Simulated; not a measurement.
# Thickness series of a Zr/GaN/Hf junction, part 3 of 6

How fast does the current through Zr/GaN/Hf fall with each added layer? The lower electrode is Zr hcp(0001), the upper one Hf hcp(0001); the barrier is GaN wurtzite(0001) (whole bilayers). In the first transport cell, after relaxation, the nearest pair of electrode and barrier is Zr–N at 2.12 Å, along the normal, at the lower face and Hf–Ga at 3.00 Å, at a slant, at the upper one. All share a net of side 3.22 Å, which strains the lower electrode by -0.3 %, the upper one by +0.6 % and the barrier by +0.0 %, against typed lattice constants near PBE's. The first steps treat the bulk electrodes alone.

PBE DFT, plane waves, PAW files (the session's first sound run).

So far. Step 4 (Relaxing the interfaces): The largest force component on a free atom ends at 0.021 eV/Å. At one or more of this run's solves the program warned of density in the dipole ramp over its bound, where dipole, forces and levels can be off.

## (5) Transmission over a wide range of energy

This step: PBE DFT, plane waves, PAW files; ballistic transmission by layer matching between semi-infinite leads.

System of this step: Zr/GaN/Hf. The cell holds 30 atoms: 11 Zr, 4 N, 4 Ga and 11 Hf. Its edges and angles: a = 3.220 Å, b = 3.220 Å, c = 78.370 Å, α = 90.0°, β = 90.0°, γ = 120.0°. Regions: left electrode, 11 atoms (11 Zr); barrier, 8 atoms (4 N and 4 Ga); right electrode, 11 atoms (11 Hf). Vacuum lies along c.

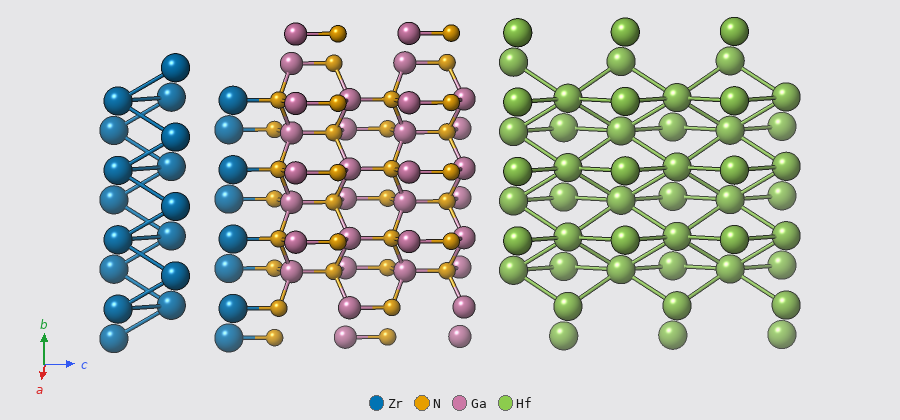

The cell of this step (zirconium blue, nitrogen orange, gallium pink, hafnium green). Drawn is a stretch of 31 Å of the 64 Å that the atoms span along c, seen along the normal of the bc plane, with neighbouring cells across it. Bonds to atoms that aren't drawn are left out.

The relaxed core is set between ideal electrode layers (this cell holds 8 atomic planes between the electrodes; where that differs from the relaxed slab, whole periods were copied in or cut out without a new relaxation), which the solver continues as semi-infinite leads. A wide energy window on a coarse mesh (12×12) shows where the Fermi level lies against the barrier's bands; the projected density of states shows how far the metals' states reach in.

input.yaml reads:

```yaml
crystal:
  lattice:
    - [3.22, 0.0, 0.0]
    - [-1.61, 2.7886018002, 0.0]
    - [0.0, 0.0, 78.3700477507]
  atoms:
    - { symbol: Zr, position: [0.33333333, 0.66666667, 0.0893198384] }
    - { symbol: Zr, position: [0.0, 0.0, 0.1224406668] }
    - { symbol: Zr, position: [0.33333333, 0.66666667, 0.1555614952] }
    - { symbol: Zr, position: [0.0, 0.0, 0.1886823236] }
    - { symbol: Zr, position: [0.33333333, 0.66666667, 0.221803152] }
    - { symbol: Zr, position: [0.0, 0.0, 0.2549239804] }
    - { symbol: Zr, position: [0.33333333, 0.66666667, 0.2880448089] }
    - { symbol: Zr, position: [0.0, 0.0, 0.3211656373] }
    - { symbol: Zr, position: [0.33333333, 0.66666667, 0.3542864657] }
    - { symbol: Zr, position: [0.0, 0.0, 0.3874072941] }
    - { symbol: Zr, position: [0.33333333, 0.66666667, 0.4223197528] }
    - { symbol: "N", position: [0.33333333, 0.66666667, 0.4493309837] }
    - { symbol: Ga, position: [0.66666667, 0.33333333, 0.4576786491] }
    - { symbol: "N", position: [0.66666667, 0.33333333, 0.4827011779] }
    - { symbol: Ga, position: [0.33333333, 0.66666667, 0.4912027894] }
    - { symbol: "N", position: [0.33333333, 0.66666667, 0.5161887768] }
    - { symbol: Ga, position: [0.66666667, 0.33333333, 0.524706963] }
    - { symbol: "N", position: [0.66666667, 0.33333333, 0.5496730797] }
    - { symbol: Ga, position: [0.33333333, 0.66666667, 0.5589002481] }
    - { symbol: Hf, position: [0.66666667, 0.33333333, 0.5889748966] }
    - { symbol: Hf, position: [0.33333333, 0.66666667, 0.6203246537] }
    - { symbol: Hf, position: [0.66666667, 0.33333333, 0.6525863768] }
    - { symbol: Hf, position: [0.33333333, 0.66666667, 0.6848480999] }
    - { symbol: Hf, position: [0.66666667, 0.33333333, 0.717109823] }
    - { symbol: Hf, position: [0.33333333, 0.66666667, 0.7493715461] }
    - { symbol: Hf, position: [0.66666667, 0.33333333, 0.7816332692] }
    - { symbol: Hf, position: [0.33333333, 0.66666667, 0.8138949923] }
    - { symbol: Hf, position: [0.66666667, 0.33333333, 0.8461567154] }
    - { symbol: Hf, position: [0.33333333, 0.66666667, 0.8784184385] }
    - { symbol: Hf, position: [0.66666667, 0.33333333, 0.9106801616] }
kpoints:
  mp_grid: { grid: [12, 12, 1] }
scf:
  occupations: { method: fermi_dirac, width: 0.1 }
  max_iter: 150
hamiltonian:
  xc: pbe
output:
  transmission:
    kmesh: [12, 12]
    e_range: [-3, 3]
    de: 0.1
    leads: [[4, 6], [24, 26]]
  dos: { projected: true, e_range: [-6, 5], de: 0.05 }
  write_potential: true
  write_density: true
  volumetric_format: npy
  elf: true
```

Command:

```console
$ dft run input.yaml --threads 4 --pin off --max-ram 12288MiB --backend cpu --events-out ev --progress --plain --runs-dir out
```

Numbers of over 12 decimals in the logs are rounded to 6 here.

What it wrote:

```text
[...]
Crystal: 30 atoms, lattice volume = 703.708 Å³
Basis set: ecut = 420 eV, 13977 PW (Γ)
Bands: 294, of which v1, the nominal top of the filled ones, is band 245 counted from 1 (244 counted from 0)
Symmetry: 6 space group operations
[...]
k-points: 19 of 144 (time reversal used)
[...]
SCF iter   1: F=—  HF=-235628.477406 eV  |F-HF|=—  |Δ(HF+E_count)|=         —  Δρ=1.62e-2  dr2=1.57e3  ethr=1.77e-3  ⟨swp⟩=5.5  Hψ=18784  notcnv=0  defer=44
[...]
SCF iter  11: F=-235626.937471 eV  HF=-235626.937471 eV  |F-HF|=1.95e-8  |Δ(HF+E_count)|=   4.12e-8  Δρ=1.25e-6  dr2=4.25e-8  ethr=2.04e-11  ⟨swp⟩=14.6  Hψ=19683  notcnv=0
SCF 1 converged in 11 iterations: F = -235626.937471 eV  dr2 = 4.25e-8
[...]
transmission: 146 of 1444 steps passed
transmission: 290 of 1444 steps passed
[...]
transmission: 1444 of 1444 steps passed
WARN: The output density's exchange-correlation potential varies sharply where the density is thin. Do not read a vacuum level from v_tot or v_xc, or from such a field of the output density. On a cell that repeats whose density bears no net charge and no dipole along the vacuum's axis use v_es (v_loc + v_h of the components); under efield.dipole_correction with no amplitude use v_es + v_field, which holds any externa [...]
SCF converged after 11 iterations
Free energy (F): -235626.937471 eV
[...]
Internal energy: -235626.128656 eV  (E = F + TS)
E sigma→0 (E₀):  -235626.533063 eV
Entropy (-TS):   -0.808815 eV (-26.961 meV/atom)
Fermi energy:    12.875262 eV
[...]
--- Band table (eV; the first three rows and the last of 19) ---
  k-point 0: bands = [... 241 lower, 13.6470, 13.6470, 13.6641, 13.7051, 13.7051, 13.7173, 13.7273, 13.7273, ... 45 higher]
  k-point 1: bands = [... 241 lower, 13.4589, 13.4838, 13.5248, 13.5594, 13.5655, 13.5915, 13.6141, 13.6446, ... 45 higher]
  k-point 2: bands = [... 241 lower, 12.9560, 12.9689, 13.0317, 13.0860, 13.1414, 13.1867, 13.2140, 13.3954, ... 45 higher]
  k-point 18: bands = [... 241 lower, 11.8735, 12.1441, 12.5884, 12.6996, 12.7236, 12.7811, 12.8309, 12.8329, ... 45 higher]
--- Transmission ---
  basis      : 85 plane waves across, 76 finite elements along
  points     : 19, standing for a mesh of 12 x 12
  energies   : 61 from -3.000000 to 3.000000 eV about the Fermi level, 0.100000 eV apart; the leads are filled to 0.000000 eV, and channels, transmission and decay are at 0.000000 eV
  crystal 0  : Zr2, at the sites [4, 6], period 5.1914 Å, over 25.96 Å; its Hamiltonian steps by up to 67.7 meV: too much for a lead, lay more layers or, if its atoms are ordered, name the step of that order
    offset         : up to 0.0000 Å between an atom of the period and one for which it stands
    channels       : 7.916667e-1 a spin
    conductance    : none, the energies end too early or step too widely for 300 K: set another output.transmission.e_range or a lower de, or, where they end at an eighth of basis.ecutwfc, a higher one
    slowest decay  : 0.0498 /Å at (0.1667, 0.1667)
  crystal 1  : Hf2, at the sites [24, 26], period 5.0567 Å, over 25.28 Å; its Hamiltonian steps by up to 10.2 meV
[...]
channels       : 7.083333e-1 a spin
[...]
slowest decay  : 0.1082 /Å at (0.1667, 0.0833)
  junction   : crystal 0 to crystal 1, 19.38 to 55.63 Å
    transmission   : 2.825758e-3 a spin
[...]
```

Wall time 7.8 min (4 threads of Arm Neoverse V1, shared host); peak memory 6.6 GiB.

Numbers from this step:

- free energy: -235626.9375 eV
- Fermi energy: 12.88 eV
- level to which the leads are filled: 0 eV from the Fermi level
- transmission at the Fermi level (a spin, zone mean): 0.002826
- channels of the lower lead: 0.7917
- channels of the upper lead: 0.7083
- potential step in the lower lead: 67.7 meV
- potential step in the upper lead: 10.2 meV

One spin. Transmission, zone mean against energy, zero at the Fermi level:

```csv
energy (eV),"transmission, zone mean"
-3.000,0.233
-2.500,0.122
-2.000,0.00191
-1.500,0.0103
-1.000,0.00246
-0.500,0.00941
0.000,0.00283
0.500,8.3e-4
1.000,0.00277
1.500,2.3e-4
2.000,2.4e-4
2.500,0.00225
2.700,0.0189
3.000,0.0121
```

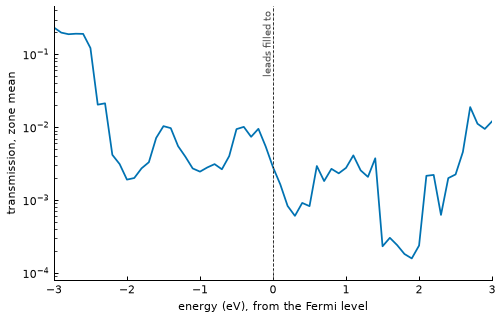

Transmission, zone mean against energy.

One spin. Table of open channels, zone mean by energy, zero at the Fermi level:

```csv
energy (eV),lower lead,upper lead
-3.0000,0.542,0.854
-2.8000,0.75,0.812
-2.5000,1.06,0.708
-2.3000,0.958,0.583
-2.0000,0.785,0.618
-1.8000,0.660,0.479
-1.5000,0.743,0.785
-1.3000,0.896,1.02
-1.0000,1.27,1.52
-0.8000,1.60,1.42
-0.5000,1.06,0.333
-0.3000,0.479,0.5
0.0000,0.792,0.708
0.2000,1.25,0.875
0.5000,1.06,1.22
0.7000,1.24,1.42
1.0000,1.31,1.37
1.2000,1.06,1.19
1.5000,1.24,1.02
1.7000,1.19,1.22
2.0000,0.951,1.02
2.2000,1.08,1.03
2.5000,1.17,1.03
2.7000,1.17,1.17
3.0000,1.09,1.09
```

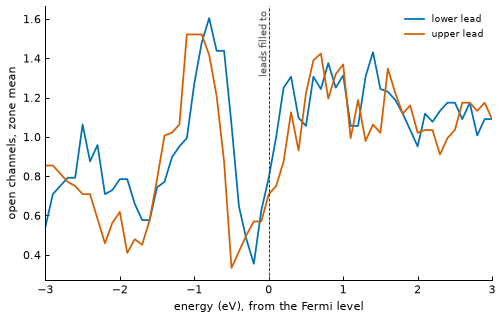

Open channels, zone mean against energy.

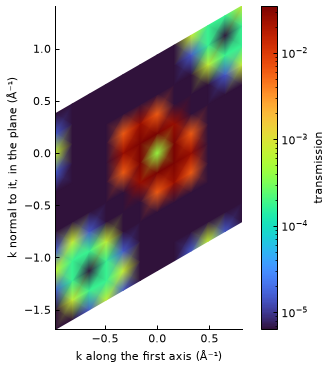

Transmission over k1 and k2. At 0.0000 eV from the Fermi level; zeros and values more than six decades under the largest are shown at that floor.

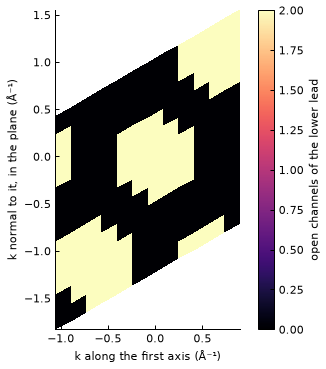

Open channels of the lower lead over k1 and k2. At 0.0000 eV from the Fermi level.

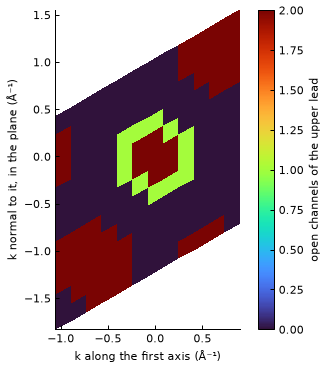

Open channels of the upper lead over k1 and k2. At 0.0000 eV from the Fermi level.

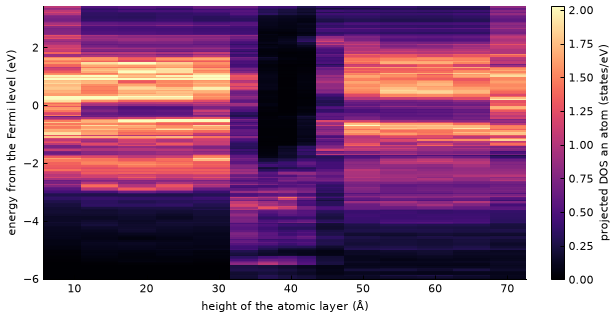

Projected DOS an atom over height of the atomic layer and energy from the Fermi level. Layers: Zr Zr Zr Zr Zr Zr Zr Zr Zr Zr Zr N Ga N Ga N Ga N Ga Hf Hf Hf Hf Hf Hf Hf Hf Hf Hf Hf; projections on atoms miss part of the total, and the computed bands can run out at the top of the range; a column is the mean of 2 neighbouring layers, the last of those left over.

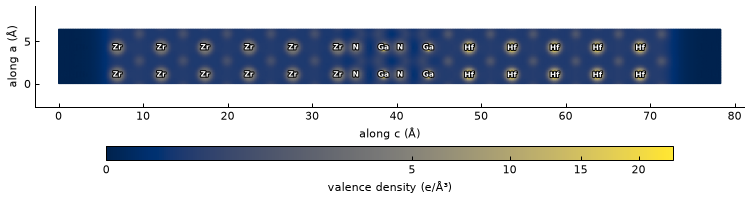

Valence density in the ca plane at fractional y = 0.667, with atoms of Zr and N and Ga and Hf within 0.2 Å of it. It is the smooth field of the valence electrons, not physical close to the nuclei. The colour scale is stretched toward low values.

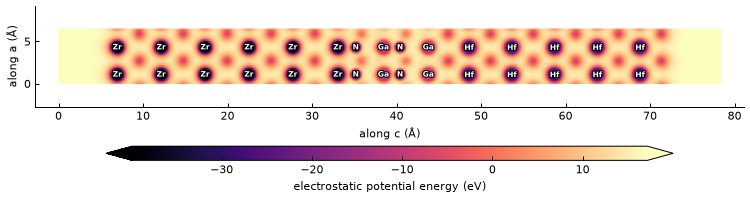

Electrostatic potential energy in the ca plane at fractional y = 0.667, with atoms of Zr and N and Ga and Hf within 0.2 Å of it. With pseudopotentials it is smooth inside the atoms' cores, unlike the true potential.

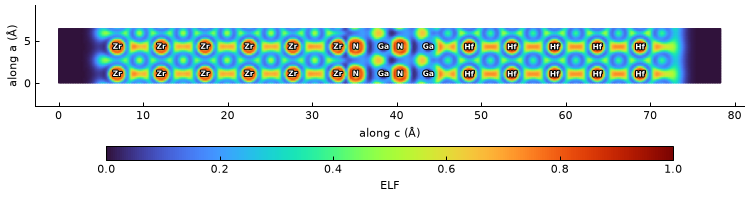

ELF in the ca plane at fractional y = 0.667, with atoms of Zr and N and Ga and Hf within 0.2 Å of it. It is the smooth field of the valence electrons, not physical close to the nuclei.

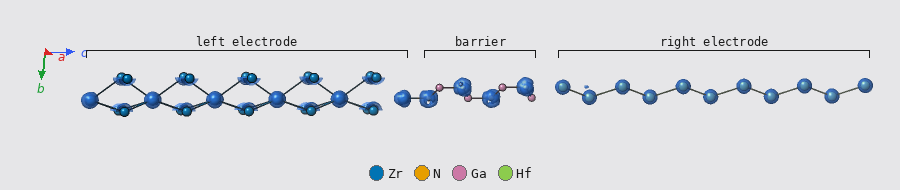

Surface of ELF = 0.78. Bonds to atoms that aren't drawn are left out.

At the Fermi level the transmission is 0.0028, as a zone mean for one spin on this coarse mesh. At the Fermi level the layers of this cell's barrier hold from 0.0057 to 0.13 states an eV and atom. In the worse lead the potential repeats within 68 meV, which the program flags as too much for a lead, so G carries that doubt.

(Continued in part 4 of 6.)

[Logs are printed without paths, hosts, clocks, repeated set-up lines and the standing remarks that a program may print on its own settings, such as how far it seeks lower states.]

[Hosts, paths, dates, database ids (printed as entryN), source tags and the programs' standing remarks are cut or masked in the printed files.]
